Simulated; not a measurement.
```
W Te Pt
1.0
     3.45401    0.00000    0.00000
    -1.72700    2.99126    0.00000
     0.00000    0.00000   19.25887
W Te Pt
1 2 1
Direct
  0.00000 0.00000 0.30528
  0.33333 0.66667 0.40287
  0.66667 0.33333 0.20770
  0.33333 0.00000 0.51687
```

A point of a scan over the structure, not its minimum; not relaxed (largest force 0.4 eV/Å); PAW files of the earlier set (soft_1); the program warned that a starting moment wasn't kept; spin-polarised, but the moments vanished.

Computed with an electronic-structure code, DFT PBE+D3(BJ), scalar-relativistic, plane waves, PAW.

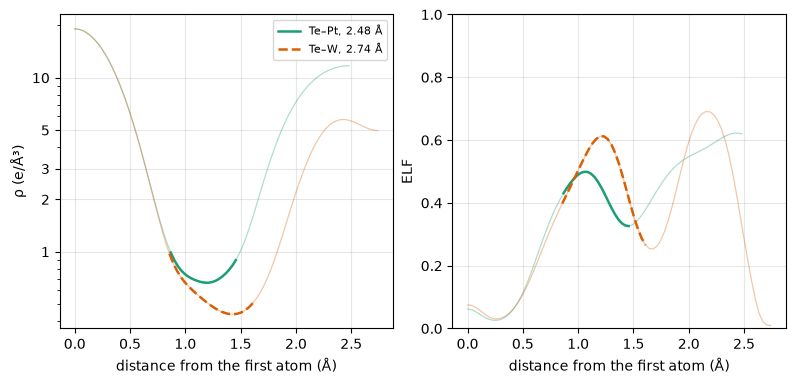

Te$_{2}$PtW (slab). Valence electron density and electron localisation function along straight lines between neighbouring atoms. Thin, pale parts lie inside the atomic spheres.

The density is the valence pseudo-density of a PAW calculation; it isn't the true density close to the nuclei.

**What can be read from the curves?**

Te–Pt (2.48 Å): the density is about 0.67 e/Å³ at the midpoint; the ELF is about 0.45 at the midpoint.
Te–W (2.74 Å): ρ is about 0.44 e/Å³ halfway; the ELF peaks at about 0.60 in the valence shell of Te, 1.2 Å from its nucleus, and is about 0.50 at the midpoint.

The PBE+D3(BJ) relaxation behind this (4 atoms in its input) took 5.1 min of wall time on 2 threads of Arm Neoverse N1, with a peak memory of 0.82 GiB. The command was `dft run input.yaml --threads 2 --pin off --max-ram 6144MiB --backend cpu --events-out ev --progress --plain --runs-dir out`. The host was shared, and the program was a development build.
